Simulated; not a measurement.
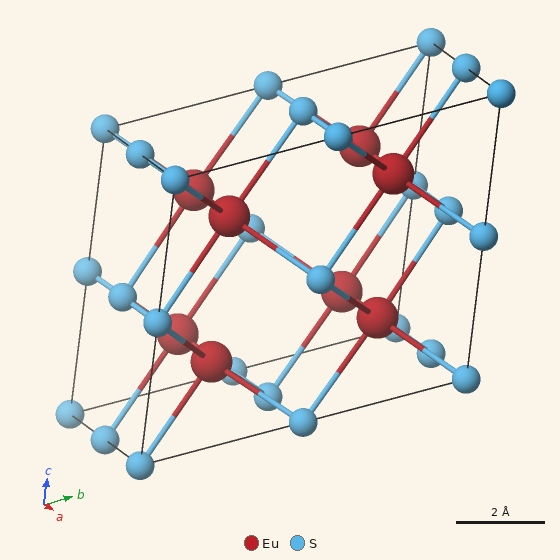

Structure drawing (ball-and-stick), viewed slightly off an axis. The box is the supercell; atoms on or close to its faces, edges and corners are drawn wherever they repeat. The host is EuS, in a cell of 16 sites, and the cell is neutral.

> Identify the point defect.

A sulfur vacancy. Around the empty site lie six Eu at about 3.0 Å.

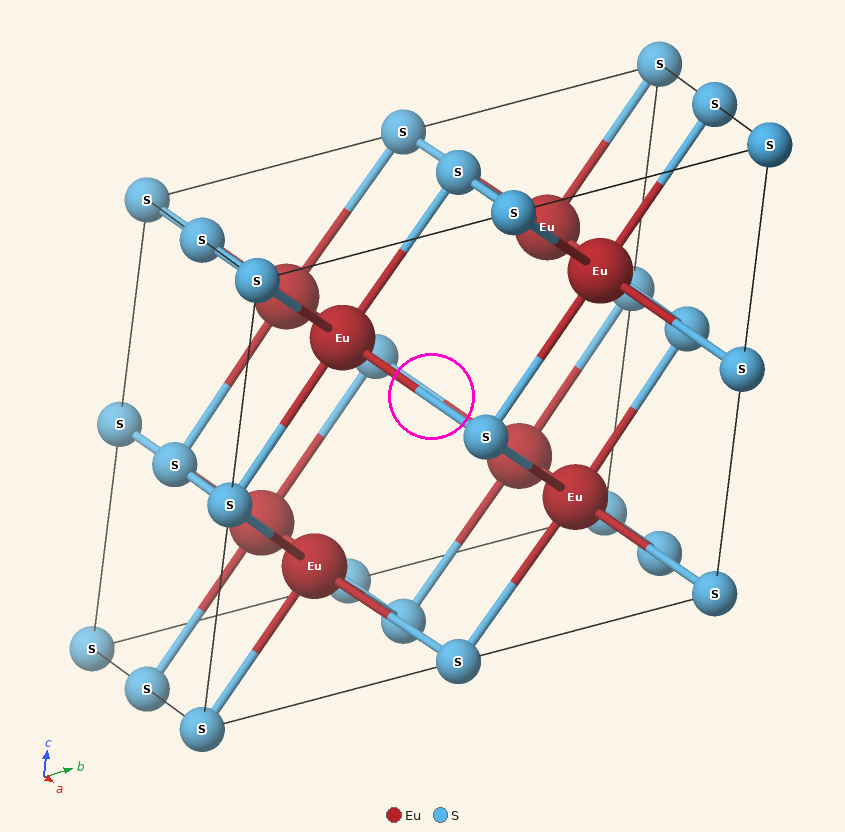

The same cell with a ring at the defect's site.

The atoms were relaxed in the host's cell with DFT PBEsol+U, scalar-relativistic, plane waves, PAW.

Cost: the PBEsol+U relaxation behind this (15 atoms in its input) took 3.1 min on 8 threads of Arm Neoverse V2, with a peak memory of 3.2 GiB. The machine was shared with other jobs. The program was a development build.
